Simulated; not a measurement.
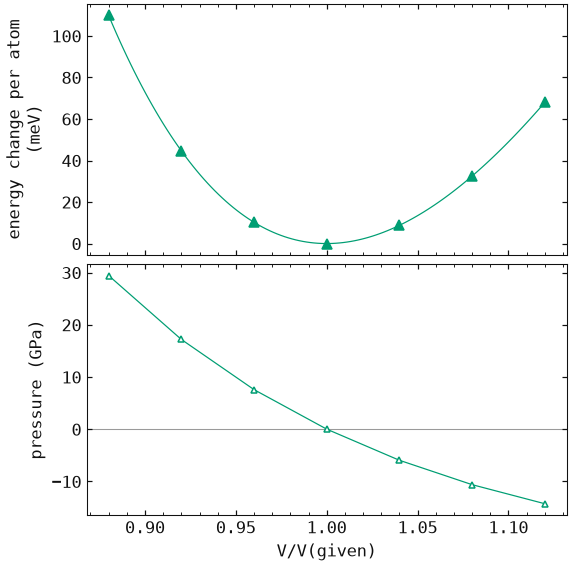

Computed with an electronic-structure code: plane-wave DFT, scalar-relativistic PAW made under PBE with cores redone for the functional, no dispersion; the given relaxed cell is scaled uniformly, energy at zero smearing counts from the unscaled cell, pressure at the given Fermi-Dirac smearing is positive in compression. Level: PBEsol, no spin polarisation.

wave cutoff 420 eV; smearing width 0.1 eV; k mesh 16×16×5.

Cell as given: a = 2.520 Å, b = 2.520 Å, c = 8.233 Å, α = 90.00°, β = 90.00°, γ = 120.00°; 4 atoms.

**Figure.** Energy change per atom and pressure against V/V(given) for Cu, space group P6_3/mmc (No. 194).

V(given) is 11.32 Å³/atom.

A third-order Birch–Murnaghan fit gives V0 = 11.32 Å³/atom, B0 = 167 GPa and B′ = 5.0. The energy change per atom is 110 meV at V/V(given) 0.88 and 68 meV at 1.12; the lowest computed point is at V/V(given) 1.00 (0 meV). The pressure falls from 29.43 GPa at V/V(given) 0.88 to −14.26 GPa at 1.12, and changes sign near 1.00.

Time and hardware: 7 timed runs behind this (PBEsol equation of state; inputs of 4 atoms) needed 2.8 to 5.2 s of wall time each (median 3.9 s), on 2 threads of Intel Xeon Platinum 8488C (Sapphire Rapids). The hosts were shared, so the times are rough. The program was a development build.
